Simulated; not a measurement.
```yaml
crystal:
  lattice:
    - [3.95990, 0.00000, 0.00000]
    - [0.00000, 3.95990, 0.00000]
    - [0.00000, 0.00000, 14.62419]
  atoms:
    - { symbol: La, position: [0.00000, 0.00000, 0.00000] }
    - { symbol: La, position: [0.50000, 0.50000, 0.50000] }
    - { symbol: I, position: [0.00000, 0.00000, 0.36991] }
    - { symbol: I, position: [0.50000, 0.50000, 0.86991] }
    - { symbol: I, position: [0.50000, 0.50000, 0.13009] }
    - { symbol: I, position: [0.00000, 0.00000, 0.63009] }
```

Space group I4/mmm; a generated structure, not necessarily the stable one; built by placing these elements on a known structure type; computed without spin polarisation.

Computed with DFT r2SCAN, scalar-relativistic, plane waves, PAW.

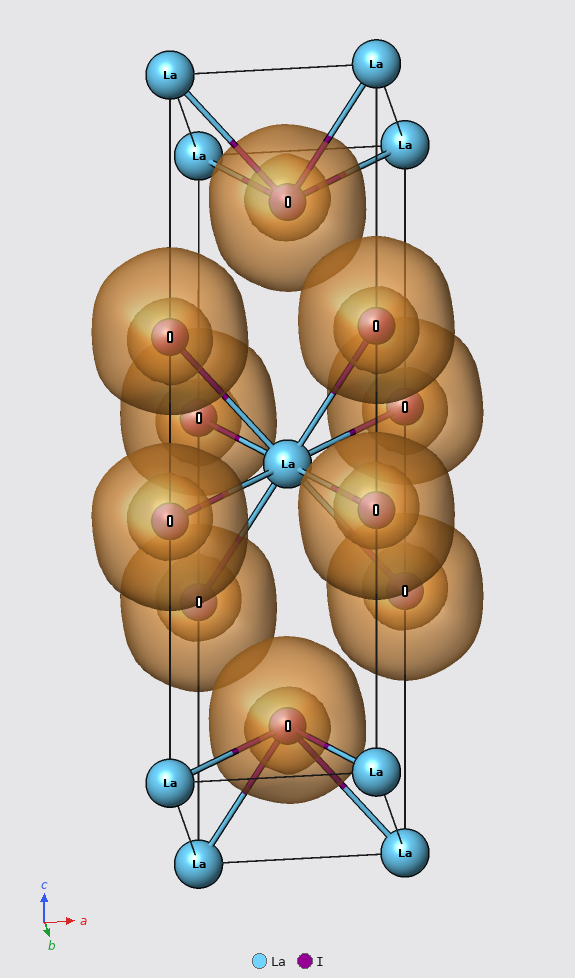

LaI2. Isosurface of the electron localisation function at 0.6 (orange), seen at an oblique angle. Core shells and regions of very low density are left out. Sticks mark near contacts.

Core electrons are frozen (PAW), and the valence fields are smoothed inside the atomic spheres.

Describe the localisation domains.

At this value the surface marks out four regions wrapped around I (the valence shell of each), counted in one cell of 6 atoms. Any copies at cell faces, edges or corners count once. Profiles from the grid: La–I (3.39 Å): the ELF peaks at about 0.75 in the valence shell of I, 1.3 Å from its nucleus, and drops to about 0.10 between the two atoms; no shared electron pair shows on this line.

Does the calculation make it a metal, or give it a gap?

It has no gap at the Fermi level in this calculation.

Run time: the r2SCAN cell relaxation behind this (3 atoms in its input) took 2.2 min (wall time) on 4 threads of Arm Neoverse V1, with a peak memory of 1.4 GiB. The command was `dft run input.yaml --threads 4 --pin off --max-ram 10240MiB --backend cpu --events-out ev --progress --plain --runs-dir out`. The host was shared, so the time is rough. The program was a development build.
